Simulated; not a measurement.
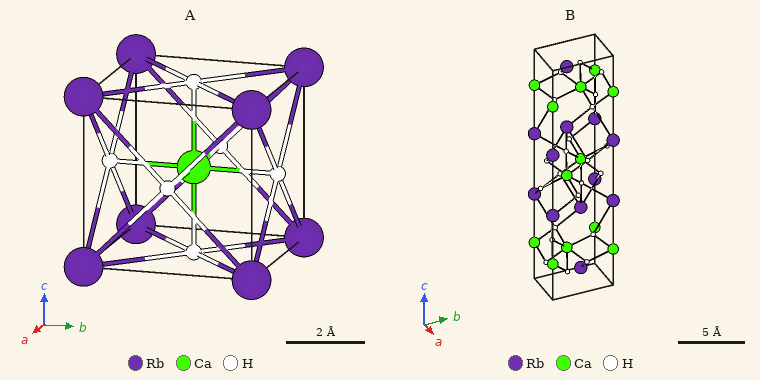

Two structures of RbCaH3, each relaxed to rest (conventional cells in solid outline, small ones repeated, not to one scale). Method: DFT PBE, scalar-relativistic, plane waves, PAW, without spin polarisation.

**What are the two structures?**

A: cubic perovskite, Pm-3m. B: 30 atoms a cell on a rhombohedral (trigonal R) lattice, R-3.

**Which structure is more stable?**

A is lower, by 36 meV/atom at this level of theory (energies at zero smearing). Volumes: A 18.7, B 21.1 Å³/atom.

One or both may be structure types tried for this composition rather than known phases.

Of two timed runs behind this (PBE cell relaxation), the shorter took 4.5 s of wall time and the longer 86 s, on one thread of Arm Neoverse V1 or Intel Xeon Platinum 8259CL (Skylake/Cascade Lake). Shared hosts; development build.
